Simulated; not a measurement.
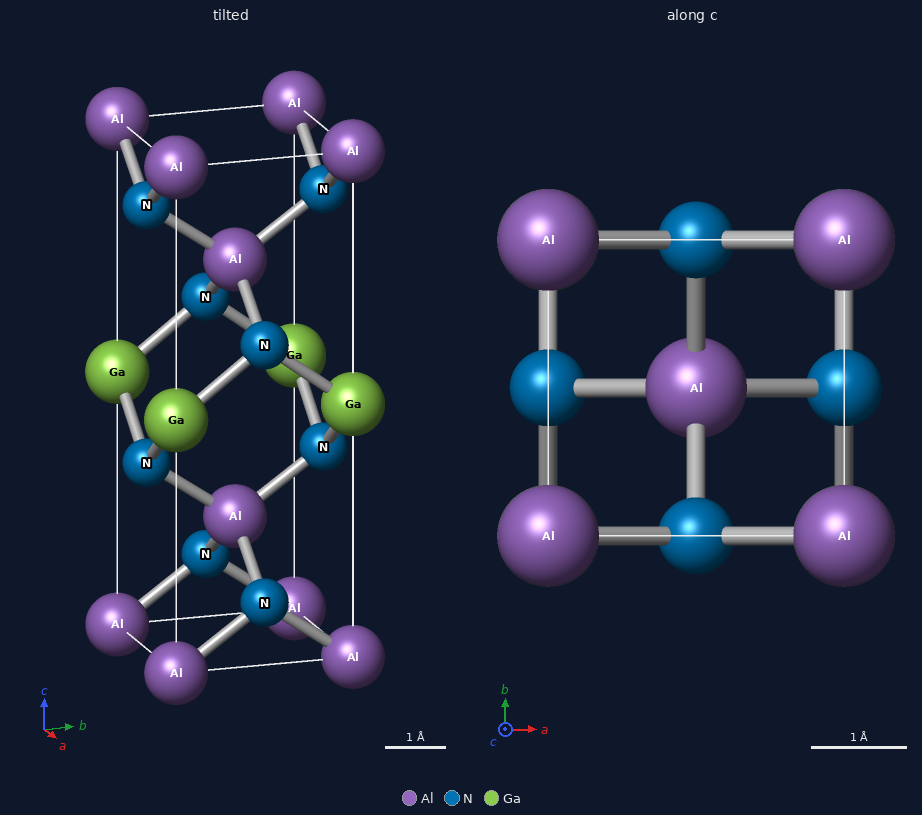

The image is a ball-and-stick drawing of a crystal, viewed slightly off an axis and along the c axis. One conventional unit cell is framed, with atoms on its boundary repeated.

Al₃GaN₄, space group P-4m2 (No. 115), a = 3.115 Å, b = 3.115 Å, c = 8.789 Å, α = 90.00°, β = 90.00°, γ = 90.00°. The cell started as a structure type filled with these elements by a generator (whether the compound takes this form wasn't checked). Earlier steps of the study, as a rule a relaxation of our own, may have changed the cell and positions, so they can lie some per cent off the listed ones. A calculation with the program used it as input.

This one geometry was computed with an electronic-structure code (DFT, plane waves, PAW) at five levels of theory: PBE with spin-orbit coupling, HSE06, PBE0, r2SCAN and PBE. It was relaxed beforehand with r2SCAN.

> Which level gives the highest pressure at this volume, and what does that say about its equilibrium volume?

Highest: PBE with spin-orbit coupling (5.0 GPa) and PBE (5.0 GPa), which points to the largest equilibrium volume. Lowest, with the smallest volume: HSE06 (-0.5 GPa) and PBE0 (-0.6 GPa). Levels within 0.5 GPa of each other can't be told apart.

> How does the band gap change with the level of theory?

PBE with spin-orbit coupling: a gap of 3.25 eV, indirect; PBE: a gap of 3.26 eV, indirect; r2SCAN: a gap of 3.82 eV, indirect; HSE06: a gap of 4.45 eV, indirect; PBE0: a gap of 5.18 eV, indirect.

> Collect the results in a table.

| level | cutoff (eV) | k-mesh of the run's cell | gap (eV) | pressure (GPa) |
| --- | --- | --- | --- | --- |
| PBE with spin-orbit coupling | 420 | 8×8×4 | 3.25 | 5.0 |
| HSE06 | 420 | 6×6×2 | 4.45 | -0.5 |
| PBE0 | 420 | 6×6×2 | 5.18 | -0.6 |
| r2SCAN | 500 | 8×8×4 | 3.82 | 0.0 |
| PBE | 420 | 8×8×4 | 3.26 | 5.0 |

Gaps are taken on the k-mesh, the band path or extra points of each run.

Time and hardware: 5 timed runs behind this (inputs of 8 atoms) took 5.5 to 56 s of wall time each (median 24 s), on 4 threads of Arm Neoverse V1. Among them: PBE band structure, 5.5 s; r2SCAN single point, 7.8 s; PBE0 single point, 55 s; HSE06 single point, 56 s. Launch command: `dft run input.yaml --threads 4 --pin off --max-ram 6451MiB --backend cpu --events-out ev --progress --plain --runs-dir out`. Each time covers all that its run computed. The hosts were shared with other jobs. The program was a development build.
